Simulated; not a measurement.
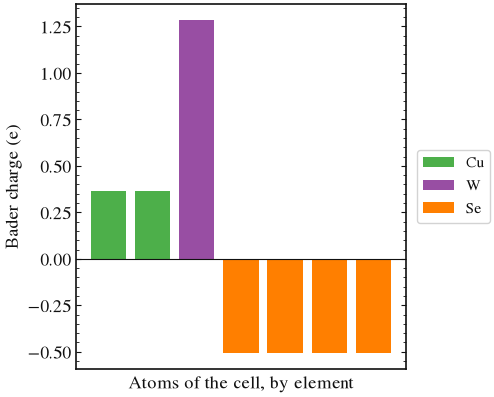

Bader charges of the atoms (positive: electrons lost).

Calculation on Cu₂WSe₄, space group I-42m, 7 atoms in the cell, a structure borrowed from another compound; a = 5.73 Å, b = 5.73 Å, c = 6.67 Å, α = 64.56°, β = 64.56°, γ = 90.00°.

Computed with an electronic-structure code: DFT with PBE, PAW plane waves, no spin polarisation, 5×5×5 k mesh, 420 eV cutoff, cold smearing of 0.14 eV.

Q: What are the charges by element?

A: The Bader charges are W +1.28 e, Cu +0.37 e and Se −0.50 e. Summed over the cell, W gives up most (1.3 e) and Se takes most (2.0 e).

The structure was built from a prototype or by substitution, so it need not be a known phase. The atoms aren't at rest in this cell (largest force 2.0 eV/Å), so the relaxed material can differ. The cell is at 6 GPa in this functional. Spin-orbit coupling is left out, which matters for W.

The run behind this (7 atoms in its input) took 2.7 min on one thread of Arm Neoverse V1. The command was `dft run input.yaml --threads 1 --pin off --max-ram 2560MiB --backend cpu --events-out ev --progress --plain --runs-dir out`. The host was shared, and the program was a development build.
